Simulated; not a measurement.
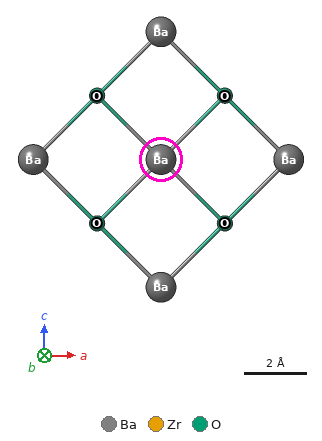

Perfect BaZrO₃. Style: ball-and-stick. Shown: the atoms within 5.4 Å of one point, in a slice 3.4 Å thick across the line of sight, along the b axis.

Level of theory: DFT, PBEsol, PAW, plane waves. Set-up: plane-wave cutoff 420 eV; k-point mesh 1 × 1 × 1; mesh shifted by (0.25, 0.25, 0.25); no spin polarisation. Fermi-Dirac smearing of 0.01 eV. A uniform background neutralises the charged cell. The axes drawn are those of the host's conventional cell.

A barium atom is replaced by hafnium at the ringed place, in charge state +2. The supercell has 40 sites, and the atoms are relaxed at the host's cell.

Question: Predict the relaxed surroundings of the defect.

Answer: In the host the Ba atom has 12 O at 2.96 Å; the Hf atom ends with 6 O at 2.02 to 2.23 Å. Of the host's atoms, an oxygen atom moves furthest from its site, by 0.70 Å. The Hf atom itself moves about 1.01 Å from where it was put, the exact value depending on how a shift of the host is counted.

The relaxed defect, seen from the same direction:

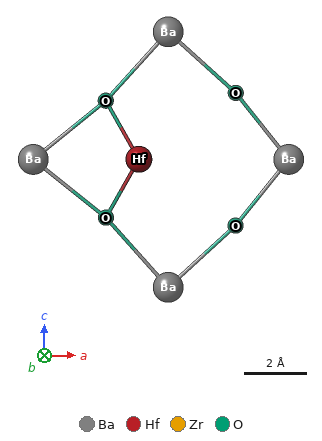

Limits of the set-up: the periodic images lie only 8.4 Å apart, so the values are limited by the cell's size; the cell is charged, on a uniform background, and energies carry no finite-size correction.

Time and hardware: a run of the PBEsol relaxation behind this (40 atoms in its input) needed 48 s (wall time) on 7 threads of Arm Neoverse V2. Launch command: `dft run in.yaml --threads 7 --pin off --max-ram 13300MiB --runs-dir r --events-out ev --progress --plain`. The machine was shared, and the program was a development build.
